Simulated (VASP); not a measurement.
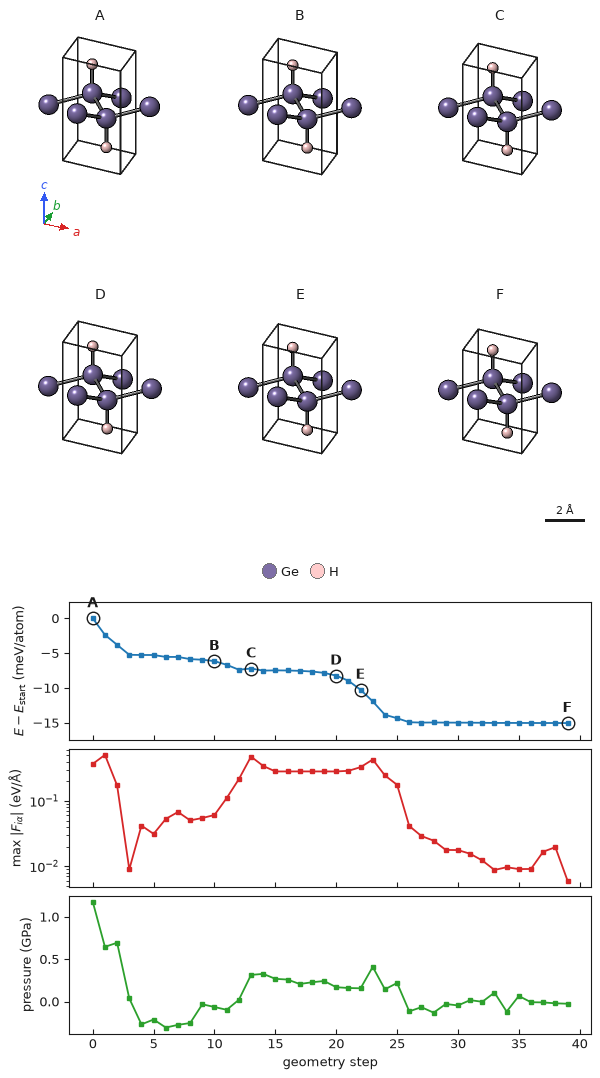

Frames of a relaxation of solid GeH (a generated structure, set up in P-3m1), marked on the history of the run. A ball-and-stick model of the cell of the calculation, seen slightly off an axis.

The run lets cell and atoms move.

Theory: Kohn-Sham DFT of a periodic cell, PBE with MBD, VASP PAW PBE potentials, recommended (VASP 6.6.1).

Input
```
PREC = Accurate
ENCUT = 600
EDIFF = 1E-6
ISMEAR = 0
SIGMA = 0.05
LREAL = F
LASPH = T
NELM = 80
ALGO = Normal
ISIF = 3
LWAVE = F
LCHARG = F
GGA = PE
IVDW = 202
IBRION = 2
NSW = 40
EDIFFG = -0.005
```

Command:
```bash
cat potpaw_PBE.64/Ge_d/POTCAR potpaw_PBE.64/H/POTCAR > POTCAR
mpirun -np 1 vasp_std > vasp.out
```

**Describe the path.**

The relaxation stopped without meeting its thresholds, so the last structure isn't shown to be converged. After 39 geometry steps the energy has fallen by 15.0 meV per atom. Largest force component: 0.37 eV/Å at the start, 0.006 eV/Å at the end. The pressure goes from 1.18 to −0.03 GPa. The largest moves relative to the cell, 0.23 Å, are those of H atoms. By element the largest moves are H 0.23 Å, Ge 0.04 Å. The drawn cell changes as follows: a = b 3.970 → 4.053 Å (+2.1 %), c 5.540 → 4.816 Å (−13.1 %); the volume changes by −9.4 %. Among the contacts that change: Ge–Ge 2.409 → 2.451 Å, Ge–H 1.560 → 1.547 Å. The space group stays P-3m1 (No. 164). From step 0 to 10: volume +2.2 %, energy −6.1 meV per atom. From step 10 to 13: H atoms move most (0.08 Å), volume −4.7 %, energy −1.1 meV per atom. From step 13 to 20: H atoms move most (0.02 Å), volume +1.2 %, energy −1.0 meV per atom. From step 20 to 22: H atoms move most (0.05 Å), volume −2.7 %, energy −2.0 meV per atom. From step 22 to 39: H atoms move most (0.12 Å), volume −5.6 %, energy −4.8 meV per atom.

```tsv
step	E − E(0), meV/atom	largest force component, eV/Å	pressure, GPa	volume, Å³/atom
0	0.00	0.3712	1.18	18.904
1	-2.37	0.5103	0.65	19.284
2	-3.80	0.1733	0.69	19.136
3	-5.23	0.0090	0.04	19.406
4	-5.26	0.0420	-0.27	19.463
5	-5.26	0.0313	-0.21	19.446
6	-5.54	0.0532	-0.31	19.475
7	-5.54	0.0679	-0.27	19.481
8	-5.85	0.0505	-0.25	19.404
9	-5.94	0.0549	-0.03	19.363
10	-6.14	0.0611	-0.06	19.320
12	-7.37	0.2161	0.02	18.934
13	-7.20	0.4803	0.31	18.418
15	-7.47	0.2843	0.27	18.793
16	-7.48	0.2843	0.26	18.790
18	-7.63	0.2843	0.23	18.759
19	-7.83	0.2841	0.24	18.717
21	-8.96	0.2907	0.16	18.468
22	-10.25	0.3305	0.16	18.137
24	-13.84	0.2469	0.14	17.339
25	-14.33	0.1772	0.22	17.287
27	-14.96	0.0290	-0.07	17.160
28	-14.94	0.0247	-0.13	17.170
30	-14.97	0.0177	-0.05	17.155
31	-14.98	0.0155	0.02	17.150
33	-15.01	0.0088	0.11	17.119
34	-15.01	0.0097	-0.12	17.124
36	-15.02	0.0091	-0.01	17.122
37	-15.02	0.0167	-0.01	17.126
39	-15.03	0.0060	-0.03	17.127
```

The VASP run behind this (4 atoms in its input) lasted 40 min of wall time on one MPI rank of Intel Xeon Platinum 8259CL (Skylake/Cascade Lake). The host was shared, so the time is rough.
